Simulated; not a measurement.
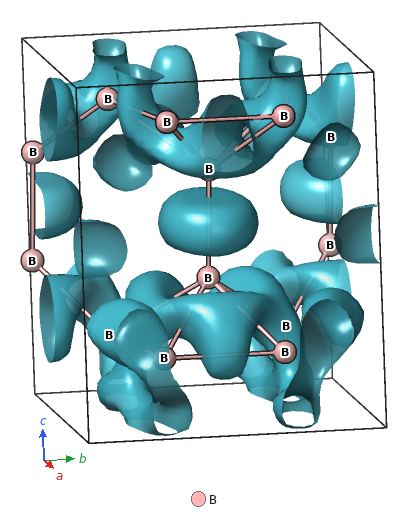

*B. Isosurface of the ELF at 0.7 (cyan), seen slightly off an axis. Only the valence region is drawn (cores and ρ < 0.01 e/Å³ removed). Sticks mark near contacts.*

Space group Cm; a structure generated by program, which may or may not match a known phase.

Method: DFT PBE, scalar-relativistic, plane waves, PAW.

Core electrons are frozen (PAW), and the valence fields are smoothed inside the atomic spheres.

```
B
1.0
     3.50684    0.00000   -0.00286
     0.00000    4.61114    0.00000
    -0.83201    0.00000    5.30939
B
12
Direct
  0.47936 0.80393 0.88702
  0.97936 0.30393 0.88702
  0.30576 0.79727 0.19870
  0.80576 0.29727 0.19870
  0.47936 0.19607 0.88702
  0.97936 0.69607 0.88702
  0.04793 0.00000 0.38141
  0.54793 0.50000 0.38141
  0.13170 0.00000 0.69717
  0.63170 0.50000 0.69717
  0.30576 0.20273 0.19870
  0.80576 0.70273 0.19870
```

Where are the electrons localised?

The ELF exceeds this value in two regions between bonded B–B atoms and sheets that run through the cell in two directions, counted in one cell of 12 atoms. Any copies at cell faces, edges or corners count once. Profiles from the grid: B–B (1.68 Å): the ELF peaks at about 1 between the atoms. B–B (1.72 Å): the ELF peaks at about 0.80 between the atoms.

Metal or insulator at this level of theory?

It has no gap at the Fermi level in this calculation.

Run time: the PBE single point behind this (6 atoms in its input) needed 3.2 min of wall time on one thread of Arm Neoverse V1, with a peak memory of 0.7 GiB. Command: `dft run input.yaml --threads 1 --pin off --max-ram 2560MiB --backend cpu --events-out ev --progress --plain --runs-dir out`. The host was shared with other jobs. The program was a development build.
